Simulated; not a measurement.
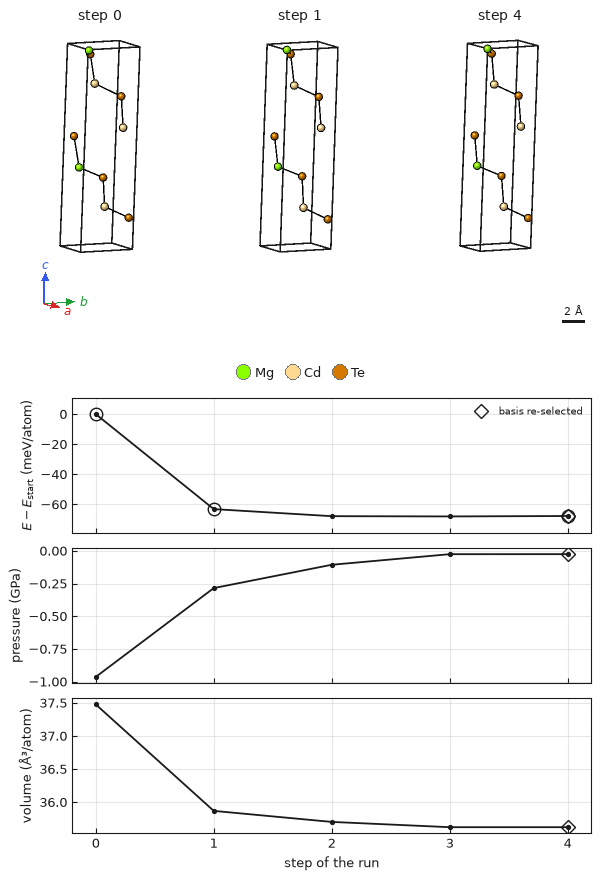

Frames of a relaxation of crystalline Mg2Cd3Te5 (a generated structure, set up in P1) (coarse preliminary run), marked on the history of the run. Style: ball-and-stick. Shown: the cell of the calculation, reduced to other axes, slightly off an axis. Lengths and directions refer to the drawn axes.

Theory: DFT PBE, scalar-relativistic, plane waves, PAW.

Input file:
```yaml
crystal:
  lattice:
    - [-2.4075503778, 4.1576042102, -0.0556504401]
    - [-4.7881067206, 0.0155850134, 0.0223870771]
    - [-2.4896488693, 1.0769862256, 18.8558161187]
  atoms:
    - { symbol: Mg, position: [1.024756195, 0.9962842829, 0.0046040618] }
    - { symbol: Mg, position: [0.7685713437, 0.8425603336, 0.6081063983] }
    - { symbol: Cd, position: [0.5989600406, 0.6039662337, 0.1910158164] }
    - { symbol: Cd, position: [0.1886643094, 0.2176926387, 0.401975337] }
    - { symbol: Cd, position: [0.3995091697, 0.397429709, 0.7956536158] }
    - { symbol: Te, position: [0.6564850584, 0.6057670881, 0.0471298743] }
    - { symbol: Te, position: [0.2557936259, 0.2722284448, 0.2491255392] }
    - { symbol: Te, position: [0.8700608128, 0.8132054047, 0.4556382972] }
    - { symbol: Te, position: [0.4545425984, 0.4573779293, 0.6533928163] }
    - { symbol: Te, position: [0.0326568461, 0.0434879351, 0.8433582436] }
basis:
  ecutwfc: 420
kpoints:
  mp_grid: { grid: [4, 4, 4] }
hamiltonian:
  xc: pbe
scf:
  occupations: { method: gaussian, width: 0.1 }
  lower_state_search: "off"
output:
  forces: true
  stress: true
  eigenvalues: true
relax:
  adjacent_minimum: "off"
  f_tol: 0.025
  max_steps: 60
  cell: { stress_tol: 0.25 }
```

Launched with:
```bash
dft run input.yaml --threads 4 --pin off --max-ram 8192MiB --backend cpu --events-out ev --progress --plain --runs-dir out
```

Describe the path.

The largest move relative to the cell is that of Mg2, 0.21 Å roughly along [−3 −3 1]. By element the largest moves are Mg 0.21 Å, Te 0.19 Å, Cd 0.14 Å. The volume changes by −4.9 %, with a 4.778 → 4.667 Å (−2.3 %), b 4.788 → 4.665 Å (−2.6 %), c 19.003 → 19.075 Å (+0.4 %), α 83.3° → 83.0°, β 84.7° → 83.0°, γ 60.3° → 60.0°. Near-neighbour distances that change, for instance: Mg1–Te6 3.148 → 2.832 Å, Mg1–Te10 3.047 → 2.817 Å, Cd3–Te7 3.074 → 2.863 Å, Cd4–Te8 3.046 → 2.865 Å. Among the angles between lasting bonds that change: Mg2–Te8–Cd4 119.5° → 110.0°, Te6–Mg1–Te6 120.2° → 111.0°, Mg1–Te6–Mg1 120.2° → 111.0°. Within 0.06 Å the space group is P1 at the start and R3m at the end; at a tighter tolerance it can be lower. Over 3 accepted moves (4 points after the start) the energy falls by 67.7 meV per atom. Largest force component: 1 eV/Å at the start, 0.0026 eV/Å at the end. Pressure: −0.96 GPa at the start and −0.03 GPa at the end. At 1 point the geometry stayed and the basis and grid were re-selected for the new cell (energy shift of 0.3 meV per atom at most each time). The run took 79 s on 4 threads of Intel(R) Xeon(R) 6975P-C (Granite Rapids), with other jobs on the host, peak memory 1.6 GiB. Energy changes below include the shifts from bases selected anew. From step 0 to 1: Te10 moves most (0.19 Å), volume −4.3 %, energy −63.1 meV per atom. From step 1 to 4: Mg2 moves most (0.10 Å), volume −0.7 %, energy −4.6 meV per atom.
